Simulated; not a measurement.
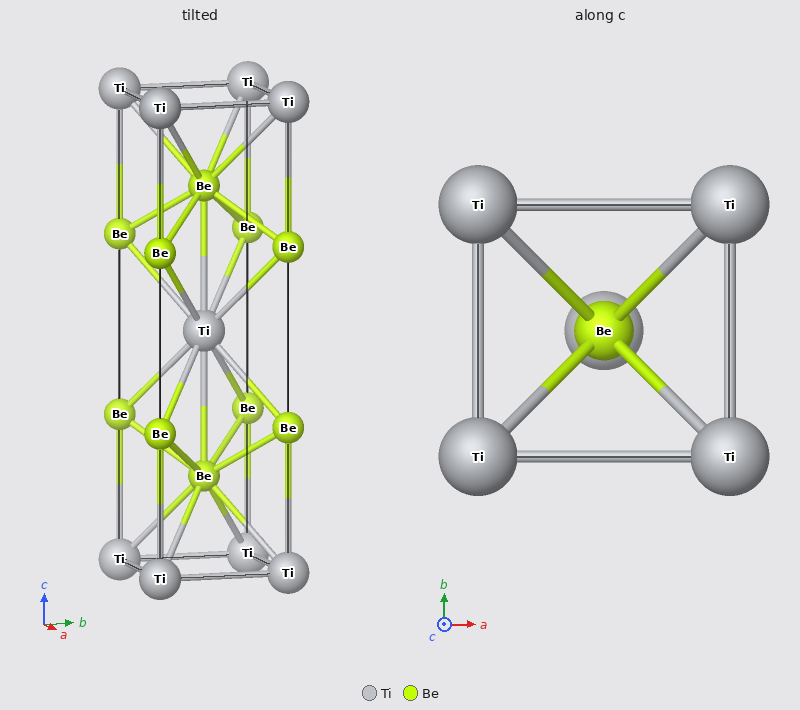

Ball-and-stick model, viewed slightly off an axis and along the c axis. The conventional unit cell is outlined; an atom on or near a face, edge or corner is repeated at each equivalent position. Cell: a = 2.65 Å, b = 2.65 Å, c = 9.40 Å, α = 90.00°, β = 90.00°, γ = 90.00°.

Origin of the cell: a structure type filled with these elements by a generator (whether the compound takes this form wasn't checked). Earlier steps of the study, as a rule a relaxation of our own, may have changed the cell and positions, so they can lie some per cent off the listed ones. A calculation with the program used it as input.

**State composition, symmetry and coordination.**

The stoichiometry is TiBe2. The structure has I4/mmm (No. 139) symmetry and a body-centred tetragonal lattice. Cell content: 2 Ti, 4 Be, that is 2 formula units. Taking every contact within bonding distance, one finds Ti 14 and Be 9.

Method used: DFT PBE, scalar-relativistic, plane waves, PAW. It ran with plane-wave cutoff 420 eV, k-points about 0.14 Å⁻¹ apart, Gaussian smearing of 0.1 eV, no spin polarisation.

**Does it come out as a metal, or with a gap?**

A metal: bands cross the Fermi level.

**List the Bader charges.**

Ti +0.77 e; Be -0.39 e.

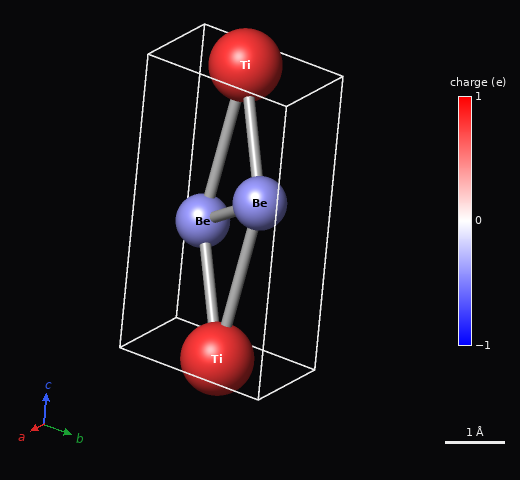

The atoms coloured by those charges. The run's cell of 3 atoms is drawn in a reduced setting, so axes and origin can differ from the first picture.

**Are forces and stress small enough to call this relaxed?**

Yes. The largest force is 0.01 eV/Å. The pressure is 0.0 GPa, close to zero.

Time and hardware: the PBE single point behind this (3 atoms in its input) needed 2.9 min on one thread of Arm Neoverse N1, with a peak memory of 0.85 GiB. Command: `dft run input.yaml --threads 1 --pin off --max-ram 2560MiB --backend cpu --events-out ev --progress --plain --runs-dir out`. The host was shared, so the time is rough. The program was a development build.
